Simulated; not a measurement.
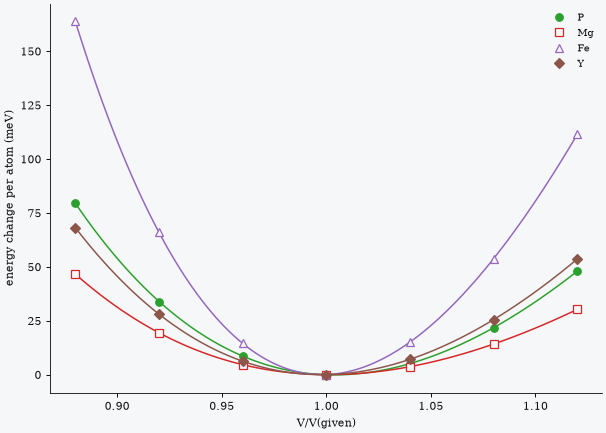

How it was computed, with an electronic-structure code: plane-wave DFT, scalar-relativistic PAW made under PBE with cores redone for the functional, no dispersion; the given relaxed cell is scaled uniformly, energy at zero smearing counts from the unscaled cell, pressure at the given Fermi-Dirac smearing is positive in compression. Level: PBE, no spin polarisation.

- wave cutoff: 420 eV
- smearing width: 0.1 eV

Figure. Energy change per atom against V/V(given), with one curve for each element, for Fe, Mg, P and Y (all in space group P6_3/mmc (No. 194)).

Settings that differ: P: k mesh 18×18×16; Mg: k mesh 19×19×10; Fe: k mesh 24×24×13; Y: k mesh 16×16×9; V(given) differs: P 15.09 Å³/atom, Mg 22.94 Å³/atom, Fe 10.21 Å³/atom, Y 32.94 Å³/atom.

The fitted equilibrium volumes, smallest first, are Fe 10.19, P 15.15, Mg 22.96, Y 32.86 Å³/atom. The fitted bulk moduli, smallest first, are Mg 36, Y 41, P 90, Fe 291 GPa.

Limits of the calculation: held non-magnetic: a magnetic state may lie lower (Fe).

Timing: 28 timed runs behind this (PBE equation of state; inputs of 2 atoms) took 6.5 to 21 s of wall time each (median 9 s), on one thread (processor not recorded). The program was a development build.
